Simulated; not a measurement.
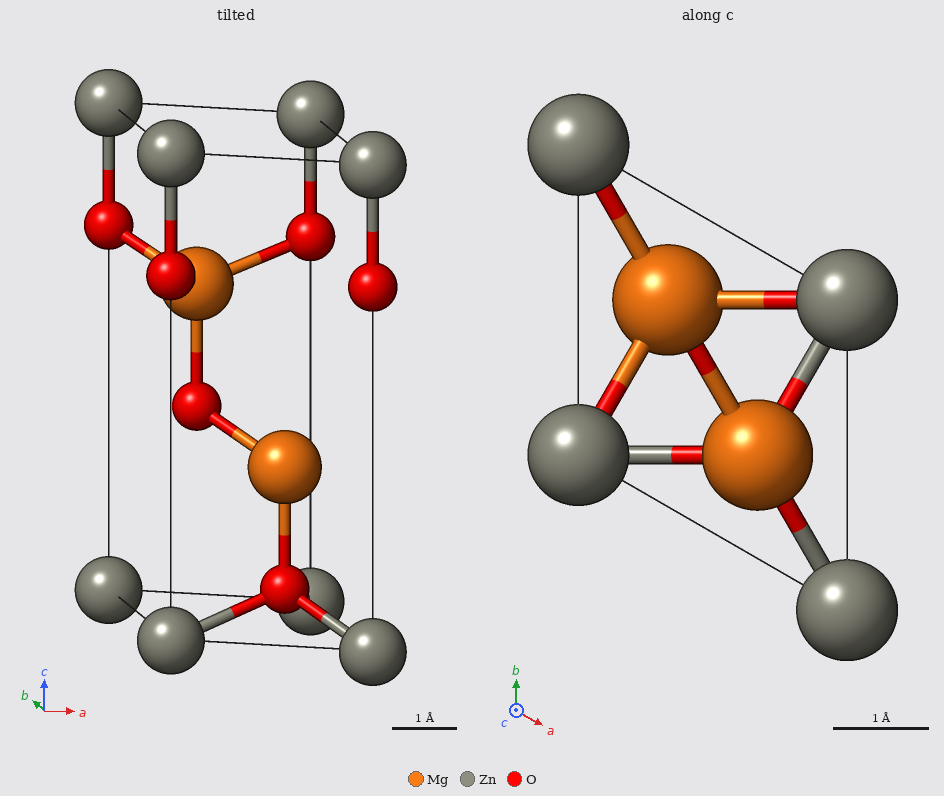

The structure above is drawn in ball-and-stick style and viewed slightly off an axis and along the c axis. One conventional unit cell is framed, with atoms on its boundary repeated. Cell: a = 3.27 Å, b = 3.27 Å, c = 7.96 Å, α = 90.00°, β = 90.00°, γ = 120.00°.

The structure comes from a structure type filled with these elements by a generator (whether the compound takes this form wasn't checked). Earlier steps of the study may have refined or changed the cell and positions. It went into a calculation with the program.

### Describe the crystal.

It has the composition Mg₂ZnO₃. The atoms follow space group P3m1 (No. 156); the Bravais lattice is primitive hexagonal. The cell comprises 1 formula unit: 2 Mg, 1 Zn, 3 O. About every Mg there are four O in a tetrahedral arrangement at about 2.0 Å. Each Zn is bonded to four O in a tetrahedral arrangement at about 2.0 Å. O takes three kinds of site: 1c with three Zn and one Mg in a tetrahedral arrangement (about 2.0 Å to Zn, 2.0 Å to Mg); 1b with four Mg in a tetrahedral arrangement at about 2.0 Å; 1a with three Mg and one Zn in a tetrahedral arrangement (about 2.0 Å to Mg, 2.0 Å to Zn). The bonds build a three-dimensional framework.

Level of theory and settings: DFT PBE, scalar-relativistic, plane waves, PAW, a basis cut at 420 eV, k-points on a 12×12×4 grid, Gaussian smearing of 0.02 eV, no spin polarisation.

### Metal or not?

A semiconductor at this level, with a gap of 1.91 eV, direct.

### Predict the Bader charges.

Mg +1.70 e; Zn +1.18 e; O -1.69 to -1.32 e.

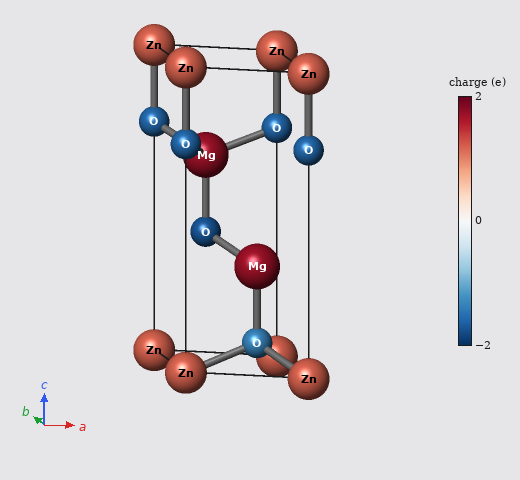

The atoms coloured by those charges. The run's cell of 6 atoms is drawn, so axes and origin can differ from the first picture.

### Is the structure relaxed at this level of theory?

Yes. All forces vanish to within 0.01 eV/Å. The pressure is 0.0 GPa, close to zero.

Cost: the PBE single point behind this (6 atoms in its input) took 68 s on one thread of Intel Xeon 6975P-C (Granite Rapids), with a peak memory of 0.62 GiB. Launch command: `dft run input.yaml --threads 1 --pin off --max-ram 2560MiB --backend cpu --events-out ev --progress --plain --runs-dir out`. The host was shared, so the time is rough. The program was a development build.
